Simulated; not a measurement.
```xyz
12
Lattice="4.8956 0.0000 0.0000 0.0000 4.8956 0.0000 0.0000 0.0000 4.8956" Properties=species:S:1:pos:R:3 pbc="T T T"
Mg    0.0000    0.0000    0.0000
Mg    0.0000    2.4478    2.4478
Mg    2.4478    0.0000    2.4478
Mg    2.4478    2.4478    0.0000
O     0.4333    2.8811    4.4624
O     4.4624    2.0145    0.4333
O     2.8811    4.4624    0.4333
O     2.0145    0.4333    4.4624
O     4.4624    0.4333    2.8811
O     0.4333    4.4624    2.0145
O     2.8811    2.8811    2.8811
O     2.0145    2.0145    2.0145
```

Space group Pa-3; a generated structure, not necessarily the stable one; computed pressure about −5 GPa in this cell.

Theory: DFT r2SCAN, scalar-relativistic, plane waves, PAW.

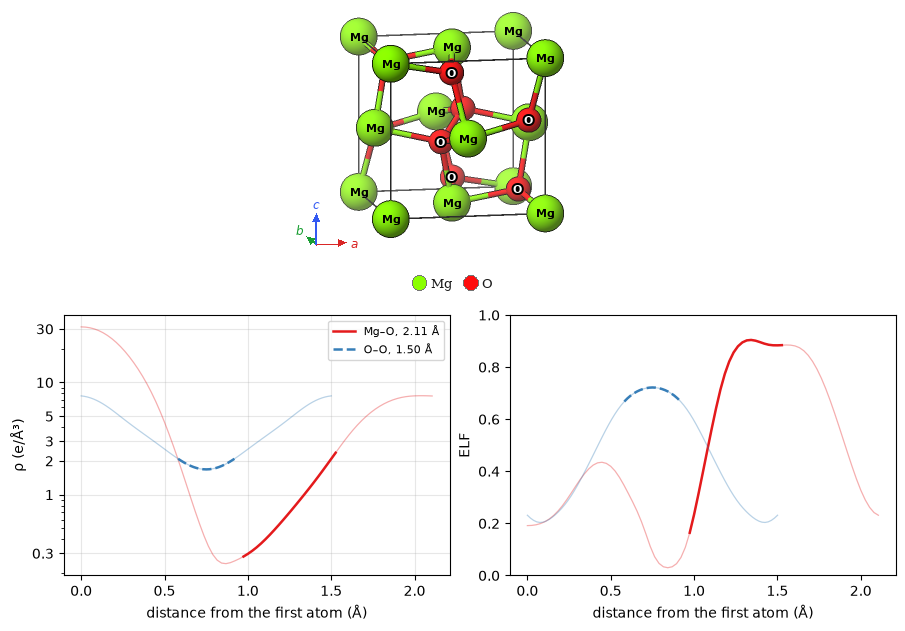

MgO2. Valence charge density (pseudo) and electron localisation function along straight lines between neighbouring atoms. Thin, pale parts lie inside the atomic spheres. The structure is drawn too.

In a PAW calculation such maps are meaningful between the atoms, not at the nuclei.

Q: What can be read from the curves?

A: Mg–O (2.11 Å): ρ is about 0.34 e/Å³ halfway; the ELF peaks at about 0.90 in the valence shell of O, 0.8 Å from its nucleus, and is about 0.40 at the midpoint (a largely ionic contact).
O–O (1.50 Å): ρ at the midpoint is about 1.7 e/Å³; the ELF peaks at about 0.70 between the atoms.

Run time: the r2SCAN single point behind this (12 atoms in its input) took 59 s of wall time on one thread of Intel Xeon at 2.7 GHz, with a peak memory of 0.81 GiB. Launch command: `dft run input.yaml --threads 1 --pin off --max-ram 2560MiB --backend cpu --events-out ev --progress --plain --runs-dir out`. The host was shared with other jobs. The program was a development build.
